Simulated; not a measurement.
Run report: Mo4Te8Cl, nudged elastic band (part 3 of 3)

Continued. System: Mo4Te8Cl (slab, 13 atoms in the cell). Method: DFT PBE-D3(BJ), scalar-relativistic, plane waves, PAW, spin-polarised; cutoff 420 eV, 2×2×1 k-mesh, Gaussian smearing of 0.05 eV, collinear spins. It belongs to a series of runs on one base structure; here: band between the two ends.

Geometry of the input (Å; fractional positions):
```
7.1000  0.0000  0.0000
-3.5500  6.1488  0.0000
0.0000  0.0000  16.1500
Mo -0.0152  0.0066  0.1529
Te 0.3144  0.1674  0.2667
Te 0.3172  0.1680  0.0419
Mo -0.0185  0.4986  0.1548
Te 0.3153  0.6678  0.2670
Te 0.3152  0.6676  0.0431
Mo 0.4821  0.0012  0.1548
Te 0.8160  0.1674  0.2667
Te 0.8139  0.1680  0.0419
Mo 0.4799  0.4985  0.1548
Te 0.8140  0.6652  0.2615
Te 0.8151  0.6672  0.0434
Cl 0.7271  0.4906  0.4110
```

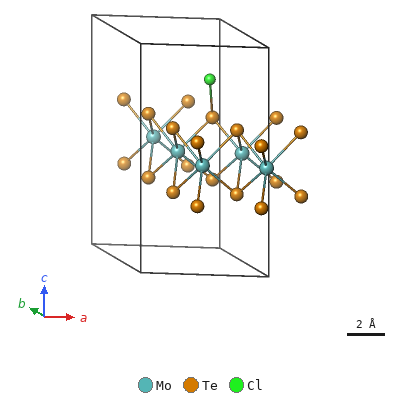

Figure 1. The input geometry (ball-and-stick view of the cell of the calculation, with the vacuum cut short, seen slightly off an axis; bonded neighbours outside the cell are drawn too).

Output, continued:
```
  k-point 0 ↑: bands = ["-58.4879", "-58.4831", "-58.4754", "-58.3683", "-34.3752", "-34.3751", "-34.3564", "-34.3559", "-34.3311", "-34.3304", "-34.3292", "-34.3125", "-34.3092", "-34.3080", "-34.3063", "-34.2980", "-34.2958", "-34.2889", "-34.2820", "-34.2779", "-34.2665", "-34.2595", "-34.2590", "-34.2547", "-34.2511", "-34.2500", "-34.2450", "-34.2425", "-34.2380", "-34.2363", "-34.2292", "-34.2194", "-34.2175", "-34.2099", "-34.2064", "-34.1974", "-34.1946", "-34.1940", "-34.1883", "-34.1746", "-34.1715", "-34.1588", "-34.1539", "-34.1419", "-32.6664", "-32.6300", "-32.6010", "-32.5858", "-32.5524", "-32.5511", "-32.5457", "-32.5423", "-32.5042", "-32.4879", "-32.4742", "-32.3628", "-11.1051", "-10.2431", "-9.3174", "-8.4004", "-8.3901", "-8.3729", "-8.1256", "-8.0722", "-8.0273", "-3.1401", "-3.1201", "-3.1045", "-2.6649", "-2.2955", "-2.2942", "-2.2742", "-1.1960", "-1.1311", "-1.0535", "-0.0862", "-0.0454", "-0.0025", "0.1164", "0.3586", "0.3665", "0.5156", "0.5761", "0.5965", "1.1082", "1.2120", "1.3537", "1.3936", "1.4219", "1.5796", "1.6191", "1.7784", "1.8493", "2.0040", "2.0752", "2.2572", "3.5441", "3.6092", "3.7127", "3.9447", "3.9850", "4.1390", "5.2617", "5.2852", "5.4455", "5.5202", "5.5555", "5.5928", "5.7006", "5.8926", "5.9532", "5.9770", "6.3074", "6.3969", "6.5554"]
  k-point 1 ↑: bands = ["-58.4872", "-58.4831", "-58.4761", "-58.3684", "-34.3742", "-34.3741", "-34.3554", "-34.3548", "-34.3298", "-34.3275", "-34.3257", "-34.3161", "-34.3129", "-34.3066", "-34.3048", "-34.2992", "-34.2962", "-34.2886", "-34.2811", "-34.2753", "-34.2646", "-34.2615", "-34.2602", "-34.2574", "-34.2509", "-34.2507", "-34.2449", "-34.2423", "-34.2392", "-34.2363", "-34.2296", "-34.2191", "-34.2190", "-34.2099", "-34.2074", "-34.1976", "-34.1955", "-34.1949", "-34.1883", "-34.1755", "-34.1709", "-34.1589", "-34.1542", "-34.1422", "-32.6466", "-32.6000", "-32.5810", "-32.5673", "-32.5598", "-32.5578", "-32.5457", "-32.5454", "-32.5343", "-32.5221", "-32.4774", "-32.3664", "-11.0695", "-9.5393", "-9.4778", "-8.8692", "-8.7447", "-8.4560", "-8.4284", "-8.1340", "-8.0437", "-2.3511", "-2.3115", "-1.9830", "-1.9630", "-1.8657", "-1.8488", "-1.0651", "-0.9871", "-0.9500", "-0.8738", "-0.8248", "-0.6233", "-0.6224", "-0.5332", "-0.4543", "-0.3738", "0.4643", "0.4882", "0.5917", "0.6228", "0.6945", "1.0110", "1.1264", "1.2543", "1.2977", "1.4296", "1.5251", "1.5930", "1.8263", "1.8598", "2.2949", "3.5660", "3.6828", "3.7817", "3.9214", "4.0758", "4.1000", "4.2312", "4.3303", "4.3819", "4.5059", "4.5628", "4.8787", "5.6891", "5.7559", "5.9424", "6.0530", "7.6904", "7.7112", "7.8034"]
  k-point 2 ↑: bands = ["-58.4856", "-58.4852", "-58.4756", "-58.3684", "-34.3736", "-34.3716", "-34.3583", "-34.3559", "-34.3308", "-34.3291", "-34.3262", "-34.3127", "-34.3124", "-34.3065", "-34.3057", "-34.2972", "-34.2941", "-34.2929", "-34.2814", "-34.2760", "-34.2654", "-34.2614", "-34.2551", "-34.2532", "-34.2526", "-34.2499", "-34.2483", "-34.2454", "-34.2391", "-34.2372", "-34.2272", "-34.2215", "-34.2186", "-34.2085", "-34.2083", "-34.1952", "-34.1944", "-34.1936", "-34.1927", "-34.1748", "-34.1713", "-34.1571", "-34.1561", "-34.1421", "-32.6370", "-32.6085", "-32.5813", "-32.5790", "-32.5701", "-32.5639", "-32.5547", "-32.5469", "-32.5120", "-32.4986", "-32.4770", "-32.3750", "-11.0676", "-9.5339", "-9.4903", "-8.8466", "-8.7815", "-8.4498", "-8.4194", "-8.0919", "-8.0818", "-2.3329", "-2.3063", "-1.9792", "-1.9553", "-1.8813", "-1.8414", "-1.0589", "-0.9857", "-0.9321", "-0.9167", "-0.7455", "-0.6911", "-0.6398", "-0.5780", "-0.4420", "-0.3821", "0.4280", "0.5482", "0.5585", "0.6274", "0.6983", "1.0580", "1.1515", "1.1792", "1.3249", "1.4310", "1.4605", "1.6305", "1.8959", "1.9909", "2.1497", "3.5741", "3.6323", "3.8024", "3.8594", "4.0064", "4.0999", "4.2998", "4.3848", "4.4309", "4.4794", "4.5250", "4.9727", "5.6869", "5.6990", "5.9011", "6.1038", "7.6698", "7.7033", "7.7506"]
  k-point 3 ↓: bands = ["-58.4856", "-58.4852", "-58.4756", "-58.3684", "-34.3736", "-34.3716", "-34.3583", "-34.3559", "-34.3307", "-34.3291", "-34.3262", "-34.3127", "-34.3123", "-34.3065", "-34.3056", "-34.2972", "-34.2940", "-34.2930", "-34.2814", "-34.2760", "-34.2654", "-34.2614", "-34.2551", "-34.2532", "-34.2526", "-34.2499", "-34.2482", "-34.2454", "-34.2390", "-34.2374", "-34.2272", "-34.2215", "-34.2186", "-34.2085", "-34.2083", "-34.1952", "-34.1944", "-34.1936", "-34.1928", "-34.1748", "-34.1713", "-34.1571", "-34.1561", "-34.1421", "-32.6370", "-32.6085", "-32.5813", "-32.5790", "-32.5701", "-32.5639", "-32.5547", "-32.5469", "-32.5120", "-32.4986", "-32.4770", "-32.3750", "-11.0676", "-9.5340", "-9.4903", "-8.8467", "-8.7814", "-8.4498", "-8.4193", "-8.0919", "-8.0818", "-2.3329", "-2.3063", "-1.9792", "-1.9553", "-1.8813", "-1.8414", "-1.0591", "-0.9857", "-0.9321", "-0.9167", "-0.7455", "-0.6910", "-0.6398", "-0.5780", "-0.4421", "-0.3821", "0.4279", "0.5482", "0.5585", "0.6274", "0.6984", "1.0580", "1.1515", "1.1792", "1.3249", "1.4310", "1.4604", "1.6305", "1.8960", "1.9910", "2.1496", "3.5740", "3.6323", "3.8023", "3.8594", "4.0064", "4.1000", "4.2998", "4.3848", "4.4309", "4.4794", "4.5250", "4.9728", "5.6869", "5.6990", "5.9011", "6.1038", "7.6698", "7.7033", "7.7506"]
this run last wrote the band of iteration 15 to [file]
--- NEB band (7 images, 15 band iterations, 1176 SCF iterations) ---
  forward barrier  = 0.086028 eV
  backward barrier = 0.086028 eV
  lagrangian_above_aufbau_ev (what the smearing adds, to first order; not taken off the barriers): saddle image -0.001429 eV, end points -0.013903 and -0.013903 eV
  climbing image's point = a first-order saddle point (lowest curvatures found: -0.91 and 0.76 eV/Å²)
  energies are F+E_penalty+E_count in eV, relative to image 0
  image     s (Å)  Δ vs image 0  max|band force component| (eV/Å)     M (μB)  M_abs (μB)
      0    0.0000      0.000000                                 —    +0.0000      0.0000
      1    0.9198      0.023133                          1.054e-3    +0.0000      0.0000
      2    1.8395      0.000687                          4.877e-3    +0.0000      0.0000
  *   3    2.7593      0.086028                          2.572e-2    +0.0000      0.0000
      4    3.6799      0.000716                          5.027e-3    +0.0000      0.0000
      5    4.6005      0.023129                          9.160e-4    +0.0000      0.0000
      6    5.5212     -0.000000                                 —    +0.0000      0.0000
  saddle-point geometry (image 3):
  cell:  # Å, volume = 705.0499 Å³
    - [7.1, 0.0, 0.0]
    - [-3.55, 6.14878, 0.0]
    - [0.0, 0.0, 16.15]
  atoms:
    - { symbol: Mo, position: [-0.024648305079855378, -0.014478808588624074, 0.15533341710122134] }
    - { symbol: Te, position: [0.3062745518500264, 0.14959767202256963, 0.268881580600636] }
    - { symbol: Te, position: [0.3021884256154326, 0.1414248720948465, 0.03925242937981642] }
    - { symbol: Mo, position: [-0.03225290181583859, 0.4725459263747565, 0.1552983399259148] }
    - { symbol: Te, position: [0.30285757975672506, 0.6429773089003397, 0.2645246791371235] }
    - { symbol: Te, position: [0.3017119864283467, 0.6458843551107966, 0.0440812318112578] }
    - { symbol: Mo, position: [0.4731221313656061, -0.0144763738655296, 0.1553335599393969] }
    - { symbol: Te, position: [0.8023974524591057, 0.14184209270581882, 0.2693157807166905] }
    - { symbol: Te, position: [0.8030022236775256, 0.14305226152189898, 0.04231706791100156] }
    - { symbol: Mo, position: [0.46373606194379435, 0.4645141640532227, 0.15099812966578635] }
    - { symbol: Te, position: [0.8030729924571005, 0.6429784454038181, 0.26452735479784056] }
    - { symbol: Te, position: [0.807125802673904, 0.6458853321900324, 0.044079967972595814] }
    - { symbol: Cl, position: [1.1176995886681265, 0.772397732076053, 0.40673728104071794] }
```

The last band as extended XYZ (Å, eV, eV/Å):
```
13
Lattice="7.1000 0.0000 0.0000 -3.5500 6.1488 0.0000 0.0000 0.0000 16.1500" Properties=species:S:1:pos:R:3:forces:R:3 image=0 energy=-76751.40480
Mo   -0.1312    0.0404    2.4696   -0.0018   0.0038  -0.0030
Te    1.6380    1.0293    4.3074   -0.0002  -0.0019   0.0018
Te    1.6552    1.0333    0.6768   -0.0010  -0.0010  -0.0003
Mo   -1.9011    3.0656    2.5006    0.0026   0.0019  -0.0013
Te   -0.1319    4.1060    4.3118    0.0002   0.0015   0.0019
Te   -0.1319    4.1050    0.6964   -0.0001  -0.0012  -0.0004
Mo    3.4186    0.0072    2.5002   -0.0012  -0.0021  -0.0006
Te    5.1991    1.0293    4.3075    0.0003  -0.0016  -0.0008
Te    5.1819    1.0332    0.6769    0.0013   0.0003   0.0006
Mo    1.6373    3.0654    2.5004   -0.0021   0.0033  -0.0003
Te    3.4178    4.0901    4.2240    0.0015  -0.0033  -0.0005
Te    3.4181    4.1027    0.7016    0.0008   0.0005  -0.0020
Cl    3.4205    3.0168    6.6370   -0.0002  -0.0002   0.0047
13
Lattice="7.1000 0.0000 0.0000 -3.5500 6.1488 0.0000 0.0000 0.0000 16.1500" Properties=species:S:1:pos:R:3:forces:R:3 image=1 energy=-76751.38166
Mo   -0.1179   -0.0150    2.4834   -0.0001   0.0004  -0.0006
Te    1.6422    0.9753    4.3186    0.0002   0.0000  -0.0001
Te    1.6500    0.9711    0.6678   -0.0001   0.0000  -0.0001
Mo   -1.9076    3.0242    2.4934   -0.0004   0.0002   0.0001
Te   -0.1465    4.0500    4.3027    0.0000   0.0001  -0.0001
Te   -0.1388    4.0541    0.6863    0.0000   0.0002   0.0000
Mo    3.4091   -0.0450    2.4946   -0.0001   0.0002   0.0002
Te    5.1853    0.9863    4.3024    0.0002   0.0002  -0.0002
Te    5.1851    0.9778    0.6860    0.0002   0.0000   0.0000
Mo    1.6199    2.9949    2.4841    0.0002   0.0002   0.0003
Te    3.4033    4.0571    4.2013    0.0006  -0.0003   0.0011
Te    3.4103    4.0534    0.6988    0.0000   0.0004   0.0003
Cl    4.0877    3.6401    6.6906   -0.0008  -0.0016  -0.0008
13
Lattice="7.1000 0.0000 0.0000 -3.5500 6.1488 0.0000 0.0000 0.0000 16.1500" Properties=species:S:1:pos:R:3:forces:R:3 image=2 energy=-76751.40411
Mo   -0.0987   -0.1056    2.4988   -0.0015   0.0002  -0.0013
Te    1.6651    0.9095    4.3072   -0.0001   0.0034   0.0022
Te    1.6710    0.8961    0.6774   -0.0021   0.0005  -0.0025
Mo   -1.8654    2.9569    2.4984   -0.0052  -0.0010   0.0022
Te   -0.1063    3.9779    4.3088    0.0004  -0.0016   0.0015
Te   -0.1153    3.9896    0.6759   -0.0011  -0.0009  -0.0019
Mo    3.4410   -0.1198    2.4990   -0.0004   0.0016   0.0021
Te    5.2166    0.9052    4.3110   -0.0016  -0.0013  -0.0001
Te    5.2170    0.9057    0.6944   -0.0008  -0.0007  -0.0015
Mo    1.6352    2.9396    2.4713   -0.0013  -0.0068  -0.0045
Te    3.4536    3.9861    4.2164   -0.0021  -0.0017   0.0048
Te    3.4431    3.9809    0.7012   -0.0008   0.0001   0.0009
Cl    4.3168    4.5018    6.6502    0.0166   0.0081  -0.0021
13
Lattice="7.1000 0.0000 0.0000 -3.5500 6.1488 0.0000 0.0000 0.0000 16.1500" Properties=species:S:1:pos:R:3:forces:R:3 image=3 energy=-76751.31877
Mo   -0.1236   -0.0890    2.5086    0.0100   0.0020  -0.0068
Te    1.6435    0.9198    4.3424    0.0000   0.0021   0.0031
Te    1.6435    0.8696    0.6339    0.0000  -0.0025  -0.0001
Mo   -1.9065    2.9056    2.5081    0.0001  -0.0019  -0.0081
Te   -0.1323    3.9535    4.2721   -0.0042  -0.0048   0.0089
Te   -0.1507    3.9714    0.7119    0.0045  -0.0009   0.0005
Mo    3.4106   -0.0890    2.5086   -0.0099   0.0018  -0.0068
Te    5.1935    0.8722    4.3495    0.0000   0.0163  -0.0067
Te    5.1935    0.8796    0.6834    0.0000   0.0062   0.0009
Mo    1.6435    2.8562    2.4386    0.0000  -0.0003  -0.0196
Te    3.4192    3.9535    4.2721    0.0040  -0.0050   0.0086
Te    3.4377    3.9714    0.7119   -0.0046  -0.0009   0.0005
Cl    5.1937    4.7493    6.5688    0.0001  -0.0119   0.0257
13
Lattice="7.1000 0.0000 0.0000 -3.5500 6.1488 0.0000 0.0000 0.0000 16.1500" Properties=species:S:1:pos:R:3:forces:R:3 image=4 energy=-76751.40408
Mo   -0.1542   -0.1198    2.4990    0.0014   0.0021   0.0022
Te    1.6218    0.9095    4.3072   -0.0001   0.0035   0.0020
Te    1.6159    0.8962    0.6773    0.0024   0.0006  -0.0015
Mo   -1.9478    2.9569    2.4982    0.0059  -0.0006   0.0024
Te   -0.1668    3.9862    4.2162    0.0033  -0.0015   0.0062
Te   -0.1562    3.9810    0.7012    0.0008  -0.0001   0.0016
Mo    3.3857   -0.1053    2.4988    0.0007  -0.0006  -0.0023
Te    5.1703    0.9053    4.3110    0.0017  -0.0016  -0.0003
Te    5.1700    0.9057    0.6942    0.0003  -0.0004  -0.0010
Mo    1.6518    2.9397    2.4713    0.0004  -0.0065  -0.0049
Te    3.3934    3.9780    4.3088   -0.0013  -0.0015   0.0013
Te    3.4022    3.9898    0.6757    0.0006  -0.0014  -0.0008
Cl    6.0710    4.5009    6.6511   -0.0162   0.0081  -0.0049
13
Lattice="7.1000 0.0000 0.0000 -3.5500 6.1488 0.0000 0.0000 0.0000 16.1500" Properties=species:S:1:pos:R:3:forces:R:3 image=5 energy=-76751.38167
Mo   -0.1222   -0.0449    2.4946    0.0000   0.0003   0.0002
Te    1.6447    0.9754    4.3186   -0.0002   0.0001   0.0000
Te    1.6369    0.9713    0.6678    0.0001   0.0000  -0.0001
Mo   -1.9055    3.0243    2.4934    0.0003   0.0002   0.0000
Te   -0.1164    4.0573    4.2013   -0.0004  -0.0003   0.0009
Te   -0.1233    4.0536    0.6988   -0.0001   0.0004   0.0003
Mo    3.4047   -0.0149    2.4833    0.0000   0.0005  -0.0006
Te    5.2016    0.9864    4.3024   -0.0002   0.0001  -0.0002
Te    5.2018    0.9779    0.6860   -0.0002   0.0001  -0.0001
Mo    1.6670    2.9951    2.4841   -0.0003   0.0002   0.0003
Te    3.4335    4.0502    4.3027   -0.0001   0.0001  -0.0001
Te    3.4257    4.0542    0.6863    0.0001   0.0002   0.0000
Cl    6.3003    3.6382    6.6906    0.0009  -0.0018  -0.0005
13
Lattice="7.1000 0.0000 0.0000 -3.5500 6.1488 0.0000 0.0000 0.0000 16.1500" Properties=species:S:1:pos:R:3:forces:R:3 image=6 energy=-76751.40480
Mo   -0.1314    0.0072    2.5002   -0.0012  -0.0021  -0.0006
Te    1.6491    1.0293    4.3075    0.0003  -0.0015  -0.0008
Te    1.6319    1.0332    0.6769    0.0013   0.0004   0.0006
Mo   -1.9127    3.0654    2.5004   -0.0021   0.0032  -0.0003
Te   -0.1322    4.0901    4.2240    0.0015  -0.0033  -0.0005
Te   -0.1319    4.1027    0.7016    0.0008   0.0004  -0.0020
Mo    3.4188    0.0404    2.4696   -0.0018   0.0038  -0.0030
Te    5.1880    1.0293    4.3074   -0.0001  -0.0019   0.0018
Te    5.2052    1.0333    0.6768   -0.0010  -0.0010  -0.0004
Mo    1.6489    3.0656    2.5006    0.0026   0.0019  -0.0013
Te    3.4181    4.1060    4.3118    0.0002   0.0015   0.0019
Te    3.4181    4.1050    0.6964   -0.0001  -0.0012  -0.0004
Cl    6.9705    3.0168    6.6370   -0.0002  -0.0002   0.0047
```

Cost: the PBE-D3(BJ) path search behind this (13 atoms in its input) took 3.9 min of wall time on 4 threads of AMD EPYC 9R45 (Zen 5), with a peak memory of 5.3 GiB. The command was `dft run input.yaml --threads 4 --pin off --max-ram 10240MiB --backend cpu --events-out ev --progress --plain --runs-dir out`. The host was shared with other jobs. The program was a development build.
